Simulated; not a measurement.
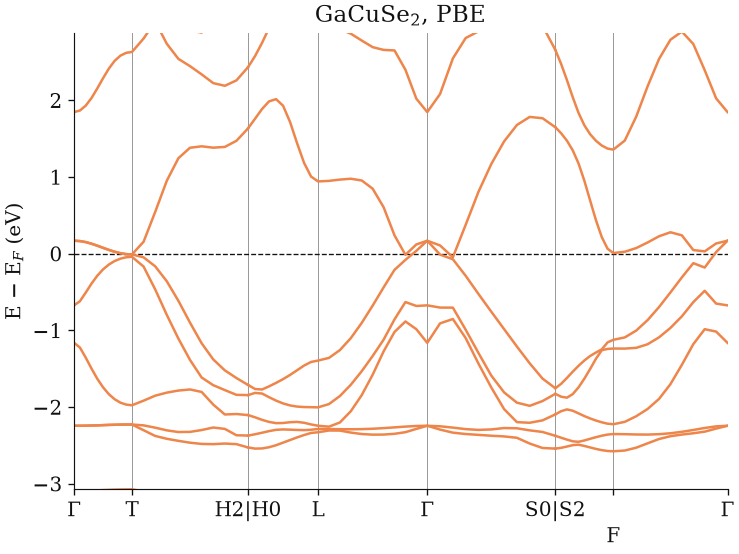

Band structure. Energies are counted from the Fermi level.

Question: Which Bravais lattice do the labels of the path belong to?

Answer: A rhombohedral lattice: the path Γ–T–H2|H0–L–Γ–S0|S2–F–Γ runs through the special points of its Brillouin zone.

The material is GaCuSe2, space group R3m, 4 atoms in the primitive cell, relaxed with r2SCAN; a = 3.986 Å, c = 19.241 Å (hexagonal axes).

Level of theory: PBE, built-in PAW set, no spin polarisation, no spin-orbit coupling, 8×8×8 k mesh, 420 eV cutoff, Fermi-Dirac smearing of 0.02 eV.

Question: Does this material conduct, going by its bands?

Answer: A metal: bands cross the Fermi level along this path.

Spin-orbit coupling is left out, which matters for Se. The bands overlap only a little at an even electron count, and semilocal functionals can close small gaps, so the real material need not be a metal. The usual form of GaCuSe2 is chalcopyrite. Bands are joined in order of energy, so crossings between the computed points show as kinks or gaps. In reduced coordinates of the cell that was run, L is (0.5, 0, 0) and F is (0.5, 0.5, 0).

The PBE band structure behind this (4 atoms in its input) took 35 s of wall time on 2 threads of Arm Neoverse N1, with a peak memory of 0.49 GiB. Command: `dft run input.yaml --threads 2 --pin off --max-ram 2211MiB --backend cpu --events-out ev --progress --plain --runs-dir out`. The host was shared with other jobs. The program was a development build.
